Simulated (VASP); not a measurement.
## Run report: BeS, geometry relaxation

System: BeS (Fm-3m, 2 atoms in the cell).
Method: DFT, r2SCAN, plane waves, PAW (VASP 6.6.1).

The structure was built on a prototype by a generator. The geometry comes from this level: PBE.

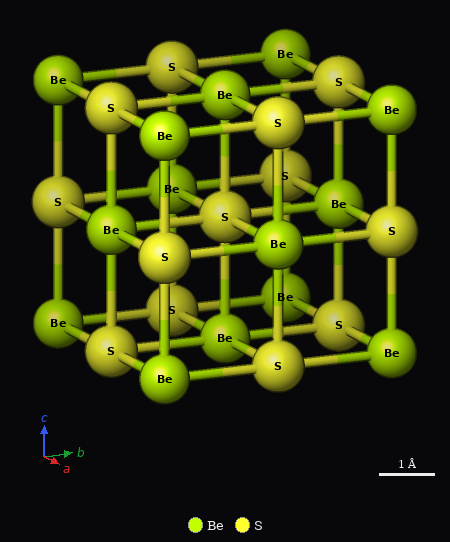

**Figure 1.** The structure as given in the input (ball-and-stick view of the cell 4 times as large as that of the calculation, set on its symmetry axes, seen slightly off an axis).

### Results in brief

```tsv
quantity	value
outcome	converged
space group (tolerance 0.01 Å)	Fm-3m (225)
electrons treated	8
free energy	−13.5512 eV
Fermi energy	6.951 eV
pressure	0.02 GPa
final volume	24.86 Å³
largest force (length of the vector) at the end	under 0.001 eV/Å
final cell	a = 3.276 Å, b = 3.276 Å, c = 3.276 Å, α = 60.00°, β = 60.00°, γ = 60.00°
```

### INCAR
```
ENCUT = 600.000000
SIGMA = 0.020000
EDIFF = 1.00e-07
EDIFFG = -5.00e-03
ALGO = Normal
METAGGA = R2SCAN
PREC = Accurate
IBRION = 2
ISIF = 3
ISMEAR = -1
NBANDS = 11
NELM = 120
NSW = 40
LASPH = .TRUE.
LCHARG = .FALSE.
LWAVE = .FALSE.
LREAL = .FALSE.
```

### KPOINTS
```
KPOINTS created by Atomic Simulation Environment
0
Gamma
8 8 8
0 0 0
```

### POSCAR
```
Be S
 1.0000000000000000
    -0.0000000000000000    2.3146113653673805    2.3146113653673805
     2.3146113653673805    0.0000000000000000    2.3146113653673805
     2.3146113653673805    2.3146113653673805   -0.0000000000000000
 Be  S
   1   1
Cartesian
  0.0000000000000000  0.0000000000000000 -0.0000000000000000
  2.3146113653673805  2.3146113653673805  2.3146113653673805
```

### OSZICAR
```
N       E                     dE             d eps       ncg     rms          rms(c)
DAV:   1     0.161932152111E+02    0.16193E+02   -0.42766E+03   638   0.721E+02
DAV:   2    -0.137397751221E+02   -0.29933E+02   -0.28359E+02   836   0.123E+02
DAV:   3    -0.150899881298E+02   -0.13502E+01   -0.13464E+01   807   0.248E+01
DAV:   4    -0.150976106568E+02   -0.76225E-02   -0.76202E-02   814   0.216E+00
DAV:   5    -0.150976602737E+02   -0.49617E-04   -0.49616E-04   787   0.165E-01    0.662E+00
DAV:   6    -0.135107063550E+02    0.15870E+01   -0.41646E-01   721   0.432E+00    0.550E+00
DAV:   7    -0.135449325219E+02   -0.34226E-01   -0.82284E-02   820   0.202E+00    0.183E+00
DAV:   8    -0.135506114831E+02   -0.56790E-02   -0.57964E-03   723   0.624E-01    0.307E-01
DAV:   9    -0.135511373659E+02   -0.52588E-03   -0.12479E-03   766   0.285E-01    0.248E-01
DAV:  10    -0.135511459391E+02   -0.85731E-05   -0.44424E-05   735   0.709E-02    0.933E-02
DAV:  11    -0.135511449579E+02    0.98113E-06   -0.22293E-05   747   0.212E-02    0.131E-02
DAV:  12    -0.135511456387E+02   -0.68073E-06   -0.15082E-06   762   0.100E-02    0.702E-04
DAV:  13    -0.135511455940E+02    0.44676E-07   -0.86425E-08   552   0.250E-03
   1 F= -.13551146E+02 E0= -.13551146E+02  d E =-.135511E+02
       N       E                     dE             d eps       ncg     rms          rms(c)
DAV:   1    -0.135514168857E+02   -0.27125E-03   -0.53611E-03   662   0.378E-01    0.143E-01
DAV:   2    -0.135512192698E+02    0.19762E-03   -0.56603E-04   715   0.113E-01    0.549E-02
DAV:   3    -0.135511985813E+02    0.20689E-04   -0.12963E-04   715   0.580E-02    0.273E-02
DAV:   4    -0.135511978554E+02    0.72591E-06   -0.22183E-06   766   0.114E-02    0.237E-02
DAV:   5    -0.135511950446E+02    0.28108E-05   -0.16931E-06   702   0.107E-02    0.342E-03
DAV:   6    -0.135511952106E+02   -0.16601E-06   -0.27819E-07   683   0.273E-03    0.129E-03
DAV:   7    -0.135511952471E+02   -0.36515E-07   -0.21111E-08   352   0.106E-03
   2 F= -.13551195E+02 E0= -.13551195E+02  d E =-.496532E-04
       N       E                     dE             d eps       ncg     rms          rms(c)
DAV:   1    -0.135512135470E+02   -0.18336E-04   -0.34896E-04   665   0.965E-02    0.364E-02
DAV:   2    -0.135512011012E+02    0.12446E-04   -0.36596E-05   701   0.286E-02    0.139E-02
DAV:   3    -0.135512004510E+02    0.65024E-06   -0.83880E-06   714   0.147E-02    0.705E-03
DAV:   4    -0.135512007510E+02   -0.30000E-06   -0.14281E-07   650   0.289E-03    0.609E-03
DAV:   5    -0.135512014001E+02   -0.64908E-06   -0.10802E-07   547   0.273E-03    0.912E-04
DAV:   6    -0.135512013265E+02    0.73566E-07   -0.18683E-08   355   0.782E-04
   3 F= -.13551201E+02 E0= -.13551201E+02  d E =-.557325E-04
```

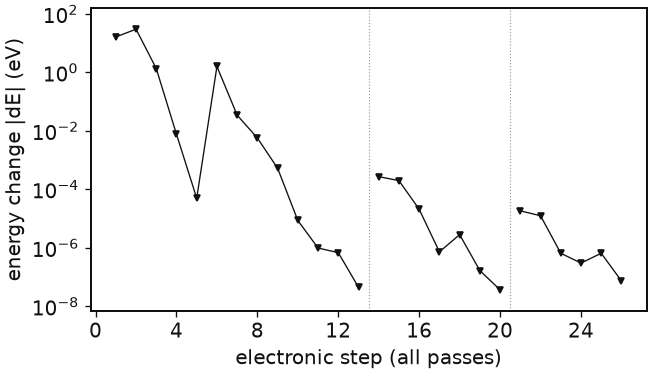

**Figure 2.** Convergence of the self-consistent field: energy change |dE| against the electronic step. Each stretch between dotted lines is the SCF of one geometry step of a relaxation. The 3 ionic steps take 6 to 13 electronic steps each. The density is held fixed in the first few steps, and dE rises again when its update begins.

### Parts of OUTCAR
```
k-points           NKPTS =     29   k-points in BZ     NKDIM =     29   number of bands    NBANDS=     11

   NELECT =       8.0000    total number of electrons

   dimension x,y,z NGX =    28 NGY =   28 NGZ =   28
   dimension x,y,z NGXF=    56 NGYF=   56 NGZF=   56

  energy-cutoff  :      600.00
  volume of cell :       24.86
      direct lattice vectors                 reciprocal lattice vectors
     0.000000000  2.316546216  2.316546216    -0.215838560  0.215838560  0.215838560
     2.316546216  0.000000000  2.316546216     0.215838560 -0.215838560  0.215838560
     2.316546216  2.316546216 -0.000000000     0.215838560  0.215838560 -0.215838560

 k-points in reciprocal lattice and weights: KPOINTS created by Atomic Simulation Env
   0.00000000  0.00000000  0.00000000       0.002
   0.12500000  0.00000000  0.00000000       0.016
   0.25000000  0.00000000  0.00000000       0.016
   0.37500000  0.00000000  0.00000000       0.016
   0.50000000  0.00000000  0.00000000       0.008
   0.12500000  0.12500000  0.00000000       0.012
   0.25000000  0.12500000  0.00000000       0.047
   0.37500000  0.12500000  0.00000000       0.047
   0.50000000  0.12500000  0.00000000       0.047
  -0.37500000  0.12500000  0.00000000       0.047
  -0.25000000  0.12500000  0.00000000       0.047
  -0.12500000  0.12500000  0.00000000       0.023
   0.25000000  0.25000000  0.00000000       0.012
   0.37500000  0.25000000  0.00000000       0.047
   0.50000000  0.25000000  0.00000000       0.047
  -0.37500000  0.25000000  0.00000000       0.047
  -0.25000000  0.25000000  0.00000000       0.023
   0.37500000  0.37500000  0.00000000       0.012
   0.50000000  0.37500000  0.00000000       0.047
  -0.37500000  0.37500000  0.00000000       0.023
   0.50000000  0.50000000  0.00000000       0.006
   0.37500000  0.25000000  0.12500000       0.047
   0.50000000  0.25000000  0.12500000       0.094
  -0.37500000  0.25000000  0.12500000       0.047
   0.50000000  0.37500000  0.12500000       0.047
  -0.37500000  0.37500000  0.12500000       0.094
  -0.25000000  0.37500000  0.12500000       0.047
  -0.37500000  0.50000000  0.12500000       0.023
  -0.25000000  0.50000000  0.25000000       0.012

 E-fermi :   6.9514

 k-point     1 :       0.0000    0.0000    0.0000
  band No.  band energies     occupation
      1      -9.3033      2.00000
      2       6.1817      2.00000
      3       6.1817      2.00000
      4       6.1817      2.00000
      5      12.6658      0.00000
      6      15.8343      0.00000
      7      15.8343      0.00000
      8      15.8343      0.00000
      9      17.1135      0.00000
     10      17.1135      0.00000
     11      17.1135      0.00000

 k-point     2 :       0.1250    0.0000    0.0000
  band No.  band energies     occupation
      1      -9.0622      2.00000
      2       4.8068      2.00000
      3       6.1113      2.00000
      4       6.1113      2.00000
      5      13.0857      0.00000
      6      14.9361      0.00000
      7      14.9361      0.00000
      8      15.5963      0.00000
      9      16.6390      0.00000
     10      16.6390      0.00000
     11      17.6195      0.00000

 k-point     3 :       0.2500    0.0000    0.0000
  band No.  band energies     occupation
      1      -8.3821      2.00000
      2       2.2672      2.00000
      3       5.9866      2.00000
      4       5.9866      2.00000
      5      12.3593      0.00000
      6      12.8407      0.00000
      7      12.8407      0.00000
      8      17.0280      0.00000
      9      18.3578      0.00000
     10      18.3578      0.00000
     11      18.4196      0.00000

 k-point     4 :       0.3750    0.0000    0.0000
  band No.  band energies     occupation
      1      -7.4636      2.00000
      2       0.0044      2.00000
      3       5.9237      2.00000
      4       5.9237      2.00000
      5      11.4324      0.00000
      6      11.4324      0.00000
      7      11.5787      0.00000
      8      17.5758      0.00000
      9      20.8300      0.00000
     10      20.8872      0.00000
     11      20.8872      0.00000

 k-point     5 :       0.5000    0.0000    0.0000
  band No.  band energies     occupation
      1      -6.9396      2.00000
      2      -0.9942      2.00000
      3       5.9170      2.00000
      4       5.9170      2.00000
      5      10.9312      0.00000
      6      10.9312      0.00000
      7      11.2990      0.00000
      8      17.6512      0.00000
      9      22.7939      0.00000
     10      22.7939      0.00000
     11      23.5771      0.00000

 [... the levels of 23 k-points are left out ...]

 k-point    29 :      -0.2500    0.5000    0.2500
  band No.  band energies     occupation
      1      -5.8228      2.00000
      2       0.8994      2.00000
      3       0.8994      2.00000
      4       2.4079      2.00000
      5      11.8374      0.00000
      6      12.6895      0.00000
      7      16.4670      0.00000
      8      16.4670      0.00000
      9      20.9825      0.00000
     10      20.9825      0.00000
     11      25.4948      0.00000

  Total        0.0024285      0.0024285      0.0024285      0.0000000     -0.0000000     -0.0000000
  in kB        0.1564922      0.1564922      0.1564922      0.0000000     -0.0000000     -0.0000000
  external PRESSURE =       0.1564922 kB  Pullay stress =       0.0000000 kB

 POSITION                                       TOTAL-FORCE (eV/Angst)
 -----------------------------------------------------------------------------------
      0.00000      0.00000      0.00000         0.000000     -0.000000     -0.000000
      2.31655      2.31655      2.31655        -0.000000      0.000000      0.000000
 -----------------------------------------------------------------------------------
    total drift:                                0.000000      0.000000      0.000000

  FREE ENERGIE OF THE ION-ELECTRON SYSTEM (eV)
  ---------------------------------------------------
  free  energy   TOTEN  =       -13.5512013265 eV

  energy  without entropy=      -13.5512013265  energy(sigma->0) =      -13.55120133
```

### CONTCAR
```
Be S
   1.00000000000000
     0.0000000000000000    2.3165462157334602    2.3165462157334602
     2.3165462157334602    0.0000000000000000    2.3165462157334602
     2.3165462157334602    2.3165462157334602   -0.0000000000000000
  Be              S
     1     1
Direct
     0.0000000000000000    0.0000000000000000    0.0000000000000000
     0.5000000000000000    0.5000000000000000    0.5000000000000000

  0.00000000E+00  0.00000000E+00  0.00000000E+00
  0.00000000E+00  0.00000000E+00  0.00000000E+00
```
